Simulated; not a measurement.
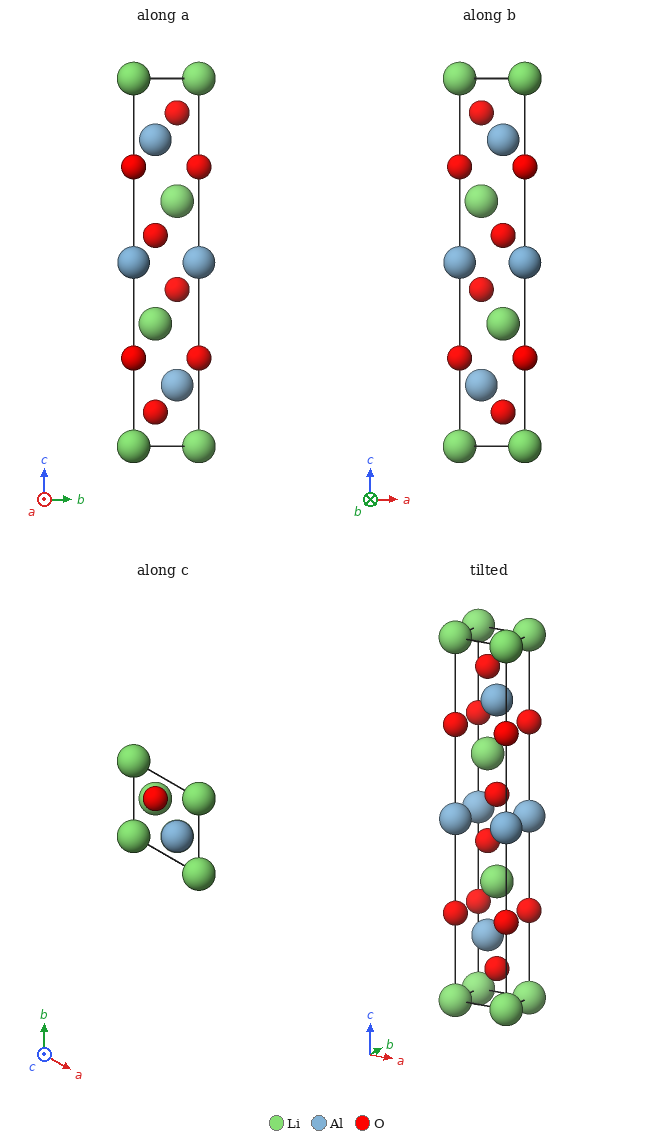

The structure above is drawn in spheres-only style and viewed along the a axis, along the b axis, along the c axis and slightly off an axis. The frame is the conventional unit cell; atoms at its boundary are shown with their periodic copies.

Lattice parameters: a = 2.7967 Å, b = 2.7967 Å, c = 13.6423 Å, α = 90.000°, β = 90.000°, γ = 120.000°.

### Express the structure as a CIF with its space group and independent sites, with free fractional coordinates to two decimals.

```cif
data_structure
_symmetry_space_group_name_H-M 'R -3 m :H'
_symmetry_Int_Tables_number 166
_cell_length_a 2.7967
_cell_length_b 2.7967
_cell_length_c 13.6423
_cell_angle_alpha 90.000
_cell_angle_beta 90.000
_cell_angle_gamma 120.000
_cell_volume 92.40
loop_
_atom_site_label
_atom_site_type_symbol
_atom_site_symmetry_multiplicity
_atom_site_Wyckoff_symbol
_atom_site_fract_x
_atom_site_fract_y
_atom_site_fract_z
_atom_site_occupancy
Li1 Li 3 a 0.00 0.00 0.00 1
Al1 Al 3 b 0.3333 0.6667 0.1667 1
O1 O 6 c 0.00 0.00 0.24 1
```

The structure was taken from a structure type filled with these elements by a generator (whether the compound takes this form wasn't checked). The cell was then strained or its atoms displaced on purpose. It was the input of a calculation with the program.

At this level of theory the cell isn't at rest (compressed, at 5 GPa), so its distances can differ from those at equilibrium, the more so the softer the solid.

Run time: the r2SCAN single point behind this (4 atoms in its input) took 2.6 s (wall time) on 4 threads (processor not recorded). The program was a development build.
